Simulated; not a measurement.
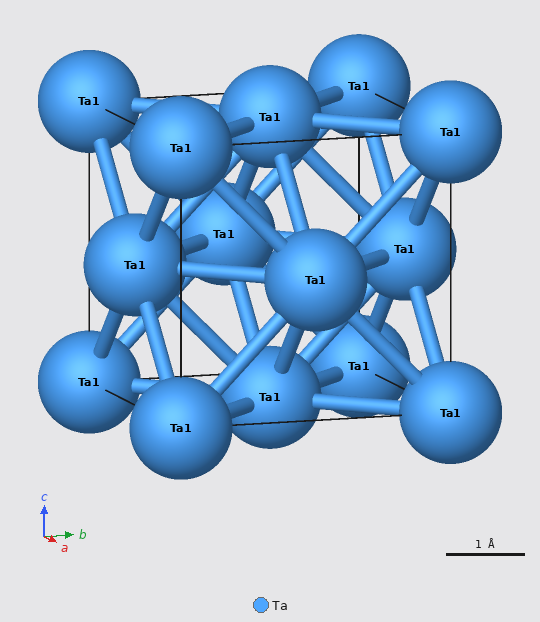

The structure (ball-and-stick view of the cell 4 times as large as that of the calculation, set on its symmetry axes, seen slightly off an axis; atoms are numbered from 1 in the order of the input).

# What a change does: single-point calculation on Ta

System: Ta (Fm-3m, 1 atom in the cell).
Method of run A: DFT, PBE, PAW with the program's default frozen-core files, scalar-relativistic, no spin polarisation.

Its volume is 0.65 times that of the source entry. Text and figures count atoms from 1; the logs count them from 0 in places.

## Input, run A
```yaml
crystal:
  lattice:
    - [0.0, 1.8297452446, 1.8297452446]
    - [1.8297452446, 0.0, 1.8297452446]
    - [1.8297452446, 1.8297452446, 0.0]
  atoms:
    - { symbol: Ta, position: [0.0, 0.0, 0.0] }
kpoints:
  mp_grid: { grid: [16, 16, 16] }
scf:
  occupations: { method: fermi_dirac, width: 0.1 }
hamiltonian:
  xc: pbe
  pseudopotentials: { kind: paw }
output:
  forces: true
  stress: true
  eigenvalues: true
  write_density: true
  write_potential: true
  elf: true
  volumetric_format: npy
basis:
  ecutwfc: 800
```

Command:
```bash
dft run input.yaml --threads 1 --pin off --max-ram 2048MiB --backend cpu --events-out ev --progress --plain --runs-dir out
```

Hardware: 1 thread of Intel Xeon (Granite Rapids), 32 GiB of memory available, shared host.

## Output, shortened to warnings, some set-up lines, iterations and results (run A)
```
Basis set: ecut = 800 eV, 609 PW (Γ), exchange–correlation on 48×48×48 points (8 copies of the dense FFT grid, shifted against one another)
Symmetry: 48 space group operations
k-points: 145 of 4096
Initial density: superposition of atomic densities (neutral atoms: chi_scale 0, normalization atom), corrected by the library's trained network
[...]
SCF iter   1: F=—  HF=-9929.429728 eV  |F-HF|=—  |Δ(HF+E_count)|=         —  Δρ=1.55e-2  dr2=2.15e-2  ethr=1.77e-3  ⟨swp⟩=5.6  Hψ=9016  notcnv=0
SCF iter   2: F=—  HF=-9929.422944 eV  |F-HF|=—  |Δ(HF+E_count)|=   6.78e-3  Δρ=6.66e-3  dr2=3.78e-3  ethr=1.65e-4  ⟨swp⟩=1.0  Hψ=2755  notcnv=0
SCF iter   3: F=—  HF=-9929.421611 eV  |F-HF|=—  |Δ(HF+E_count)|=   1.33e-3  Δρ=2.13e-4  dr2=2.04e-6  ethr=2.91e-5  ⟨swp⟩=1.7  Hψ=1760  notcnv=0
SCF iter   4: F=—  HF=-9929.421605 eV  |F-HF|=—  |Δ(HF+E_count)|=   5.86e-6  Δρ=7.14e-5  dr2=1.11e-7  ethr=1.57e-8  ⟨swp⟩=2.1  Hψ=2627  notcnv=0
SCF iter   5: F=-9929.421605 eV  HF=-9929.421605 eV  |F-HF|=5.92e-9  |Δ(HF+E_count)|=   1.01e-7  Δρ=9.51e-6  dr2=9.00e-9  ethr=8.58e-10  ⟨swp⟩=2.8  Hψ=2490  notcnv=0
SCF iter   6: F=-9929.421605 eV  HF=-9929.421605 eV  |F-HF|=1.46e-11  |Δ(HF+E_count)|=   4.11e-9  Δρ=7.59e-7  dr2=2.70e-11  ethr=6.92e-11  ⟨swp⟩=5.5  Hψ=8416  notcnv=0
SCF 1 converged in 6 iterations: F = -9929.421605 eV  dr2 = 2.70e-11
SCF converged after 6 iterations
Free energy (F): -9929.421605 eV
Harris-Foulkes:  -9929.421605 eV  (|F-HF|=1.46e-11)
Internal energy: -9929.389670 eV  (E = F + TS)
E sigma→0 (E₀):  -9929.405638 eV
Entropy (-TS):   -0.031935 eV (-31.935 meV/atom)
Fermi energy:    29.088431 eV
--- Per-component energies (eV) ---
  E_band       = 24.016189
  E_kinetic    = 385.750329
  E_local      = -320.894250  (includes V_loc(G=0)·N_el)
  E_nonlocal   = 21.322985
  E_hartree    = 133.520887
  E_xc         = -224.393836
  E_vxc        = -211.949465  (∫ρ·V_xc dr)
  E_paw        = -8400.242356  (= ΣΔE_a)
  E_vpaw       = -117.255249  (= ΣTr[D̂ρ^β])
  E_aug_tail   = -0.000001  (compensation charges beyond the density's cutoff)
  E_ewald      = -1524.453428
  E_smearing   = -0.031935  (= −TS)
  E_closure    = 0.000000  (closes the sum)
  Σ components = -9929.421605   (vs F -9929.421605, Δ=0.00e0)
--- Forces (eV/Å), atoms counted from 1 ---
  atom   1  Ta    -0.00000000    -0.00000000    -0.00000000
  max |Σ_I F_I| component: 2.79e-31 eV/Å
--- Stress (GPa, compression-positive) ---
      174.956633      -0.000000       0.000000
       -0.000000     174.956633      -0.000000
        0.000000       0.000000     174.956633
  P = ⅓ Tr σ = 174.9566 GPa (1749.566 kbar)
```

The input of run B differs as follows (lines with − go, lines with + come):
```diff
-    - [0.0, 1.8297452446, 1.8297452446]
-    - [1.8297452446, 0.0, 1.8297452446]
-    - [1.8297452446, 1.8297452446, 0.0]
+    - [0.0, 1.5563460652, 1.5563460652]
+    - [1.5563460652, 0.0, 1.5563460652]
+    - [1.5563460652, 1.5563460652, 0.0]
-  ecutwfc: 800
+  ecutwfc: 1000
```

How does run B compare with run A?

With the same functional and potentials, run B lies 12888.3 meV per atom higher (other lines of the input change too). The pressure goes from 174.96 to 934.30 GPa. The volume per atom goes from 12.25 to 7.54 Å³. The number of SCF iterations is the same. The plane waves at Γ go from 609 to 537.

## Output, shortened to warnings, some set-up lines, iterations and results (run B)
```
Basis set: ecut = 1000 eV, 537 PW (Γ), exchange–correlation on 48×48×48 points (8 copies of the dense FFT grid, shifted against one another)
Symmetry: 48 space group operations
k-points: 145 of 4096
Initial density: superposition of atomic densities (neutral atoms: chi_scale 0, normalization atom), corrected by the library's trained network
[...]
SCF iter   1: F=—  HF=-9917.099206 eV  |F-HF|=—  |Δ(HF+E_count)|=         —  Δρ=2.20e-1  dr2=1.77e0  ethr=1.77e-3  ⟨swp⟩=5.0  Hψ=8992  notcnv=0
SCF iter   2: F=—  HF=-9916.576252 eV  |F-HF|=—  |Δ(HF+E_count)|=   5.23e-1  Δρ=9.01e-2  dr2=2.32e-1  ethr=1.77e-3  ⟨swp⟩=2.9  Hψ=4470  notcnv=0  defer=38
SCF iter   3: F=—  HF=-9916.532843 eV  |F-HF|=—  |Δ(HF+E_count)|=   4.34e-2  Δρ=9.02e-3  dr2=1.17e-3  ethr=1.77e-3  ⟨swp⟩=3.0  Hψ=3038  notcnv=0  defer=38
SCF iter   4: F=—  HF=-9916.533327 eV  |F-HF|=—  |Δ(HF+E_count)|=   4.84e-4  Δρ=4.56e-4  dr2=2.24e-6  ethr=9.03e-6  ⟨swp⟩=2.7  Hψ=2209  notcnv=0  defer=38
SCF iter   5: F=—  HF=-9916.533328 eV  |F-HF|=—  |Δ(HF+E_count)|=   7.70e-7  Δρ=6.59e-5  dr2=7.14e-8  ethr=1.72e-8  ⟨swp⟩=2.5  Hψ=2503  notcnv=0  defer=38
SCF iter   6: F=-9916.533328 eV  HF=-9916.533328 eV  |F-HF|=7.28e-11  |Δ(HF+E_count)|=   5.83e-9  Δρ=2.81e-6  dr2=2.21e-10  ethr=5.49e-10  ⟨swp⟩=7.9  Hψ=10541  notcnv=0
SCF 1 converged in 6 iterations: F = -9916.533328 eV  dr2 = 2.21e-10
SCF converged after 6 iterations
Free energy (F): -9916.533328 eV
Harris-Foulkes:  -9916.533328 eV  (|F-HF|=7.28e-11)
Internal energy: -9916.514879 eV  (E = F + TS)
E sigma→0 (E₀):  -9916.524103 eV
Entropy (-TS):   -0.018449 eV (-18.449 meV/atom)
Fermi energy:    47.434240 eV
--- Per-component energies (eV) ---
  E_band       = 239.638480
  E_kinetic    = 426.148767
  E_local      = -15.560897  (includes V_loc(G=0)·N_el)
  E_nonlocal   = 35.835507
  E_hartree    = 72.390848
  E_xc         = -233.608851
  E_vxc        = -223.979374  (∫ρ·V_xc dr)
  E_paw        = -8409.470134  (= ΣΔE_a)
  E_vpaw       = -127.587358  (= ΣTr[D̂ρ^β])
  E_aug_tail   = -0.000005  (compensation charges beyond the density's cutoff)
  E_ewald      = -1792.250113
  E_smearing   = -0.018449  (= −TS)
  E_closure    = 0.000000  (closes the sum)
  Σ components = -9916.533328   (vs F -9916.533328, Δ=0.00e0)
--- Forces (eV/Å), atoms counted from 1 ---
  atom   1  Ta    -0.00000000    -0.00000000    -0.00000000
  max |Σ_I F_I| component: 2.63e-31 eV/Å
--- Stress (GPa, compression-positive) ---
      934.295156      -0.000000       0.000000
       -0.000000     934.295156       0.000000
       -0.000000      -0.000000     934.295156
  P = ⅓ Tr σ = 934.2952 GPa (9342.952 kbar)
```

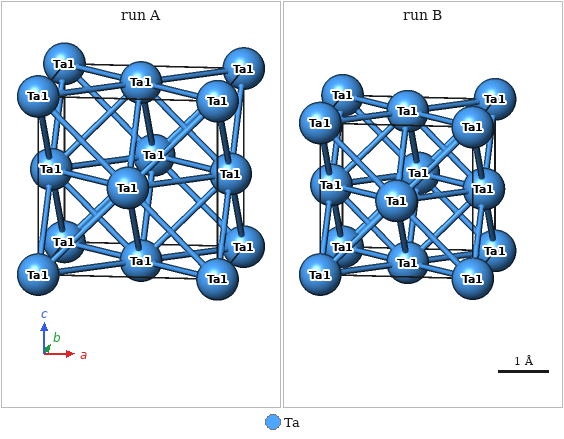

The two input geometries at one scale (ball-and-stick view of the cell 4 times as large as that of the calculation, set on its symmetry axes, seen at an oblique angle). The atoms keep their places relative to the cell (all moves are under 0.005 Å). Cell: a = b = c 3.659 → 3.113 Å (−14.9 %). Volume −38.5 %. Among the contacts that change: Ta1–Ta1 2.588 → 2.201 Å.

## The two runs side by side

| quantity | run A | run B |
| --- | --- | --- |
| outcome | converged | converged |
| free energy per atom (eV) | −9929.4216 | −9916.5333 |
| energy per atom, smearing taken to zero (eV) | −9929.4056 | −9916.5241 |
| pressure (GPa) | 174.96 | 934.30 |
| volume per atom (Å³) | 12.25 | 7.54 |
| largest force (eV/Å) | 0.000 | 0.000 |
| SCF iterations | 6 | 6 |
| irreducible k-points | 145 | 145 |
| plane waves at Γ | 609 | 537 |
| wall time (shared host) | 1.7 s | 1.9 s |

For both runs: Spin–orbit coupling is left out, which matters for Ta. For run A: The cell is under a pressure of 175 GPa at this level, so it is not at its equilibrium volume. For run B: The cell is under a pressure of 934 GPa at this level, so it is not at its equilibrium volume.
